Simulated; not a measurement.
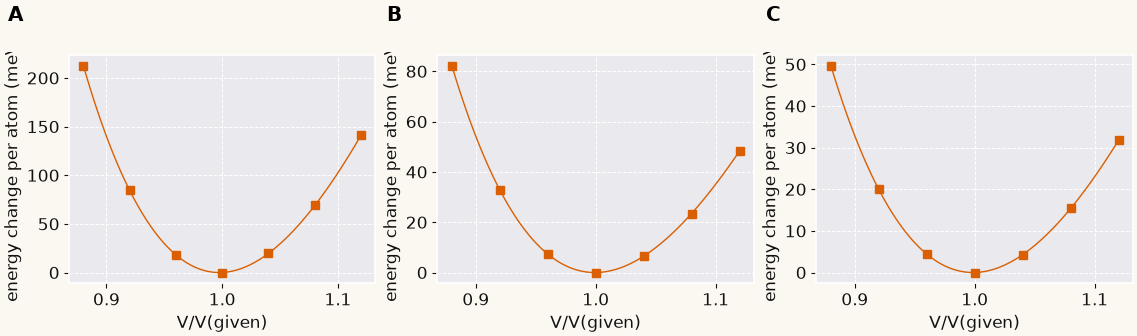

Each panel shows the energy change per atom against V/V(given) for one of these solids: Ag, P6_3/mmc (No. 194), 18.8 Å³/atom; In, C2/m (No. 12), 28.8 Å³/atom; Ir, Fd-3m (No. 227), 21.9 Å³/atom.

Computed with an electronic-structure code: plane-wave DFT, scalar-relativistic PAW made under PBE with cores redone for the functional, no dispersion; the given relaxed cell is scaled uniformly, energy at zero smearing counts from the unscaled cell, pressure at the given Fermi-Dirac smearing is positive in compression. Level: RPBE, no spin polarisation.

Match the panels to the solids.

Answer. A is Ir (energy change per atom from 0 meV to 213 meV, V0 21.89 Å³/atom, B0 174 GPa); B is Ag (energy change per atom from 0.00 meV to 82.29 meV, V0 18.74 Å³/atom, B0 73.7 GPa); C is In (energy change per atom from 0.00 meV to 49.71 meV, V0 28.8 Å³/atom, B0 30.3 GPa).

Run times: 21 timed runs behind this (RPBE equation of state) took 1.6 to 12 s of wall time each (median 2.2 s), on 2 to 4 threads (processor not recorded). The program was a development build.
